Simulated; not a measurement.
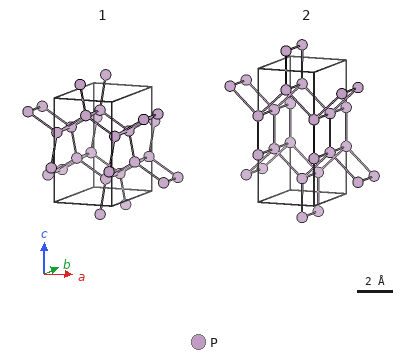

Two geometries of crystalline P (a generated structure, set up in Imma) (coarse preliminary run), drawn at one scale. One is the start of a relaxation, the other its converged end. The picture is a ball-and-stick view of the conventional cell (2 times the calculation's cell), seen slightly off an axis. Lengths and directions refer to the drawn axes.

Level of theory: DFT PBE, scalar-relativistic, plane waves, PAW. Set-up: plane-wave cutoff 420 eV; k-point mesh 6 × 6 × 6; occupations gaussian; smearing width 0.1 eV; no spin polarisation; cell and atoms relaxed; force threshold 0.04 eV/Å; at most 70 steps.

Which geometry has the lower energy?

Answer. Structure 2 is the relaxed one. The energy falls by 622 meV per atom in 18 accepted moves (20 points after the start). Largest force component: 1 eV/Å at the start, 0.027 eV/Å at the end. Pressure: 21.80 GPa at the start and 0.08 GPa at the end. At 2 points the geometry stayed and the basis and grid were re-selected for the new cell (energy shift of 17.1 meV per atom at most each time). The largest moves relative to the cell, 0.36 Å, are those of P atoms. Cell: a 3.657 → 3.533 Å (−3.4 %), b 5.986 → 4.842 Å (−19.1 %), c 6.147 → 7.890 Å (+28.4 %). Volume +0.3 %. Some distances before and after: P–P 3.844 → 2.421 Å, P–P 2.142 → 2.421 Å, P–P 2.138 → 2.298 Å. New near contacts form: P–P (3.84 → 2.42 Å). Bond angles that change, for instance: P–P–P 113.5° → 90.0°, P–P–P 117.4° → 94.0°, P–P–P 118.5° → 133.0°. The space group (tolerance 0.01 Å) goes from Imma (No. 74) to Cmmm (No. 65). Cost: 2.2 min on 1 thread of Intel(R) Xeon(R) Processor @ 2.50GHz (Skylake/Cascade Lake), with other jobs on the host, peak memory 0.39 GiB.
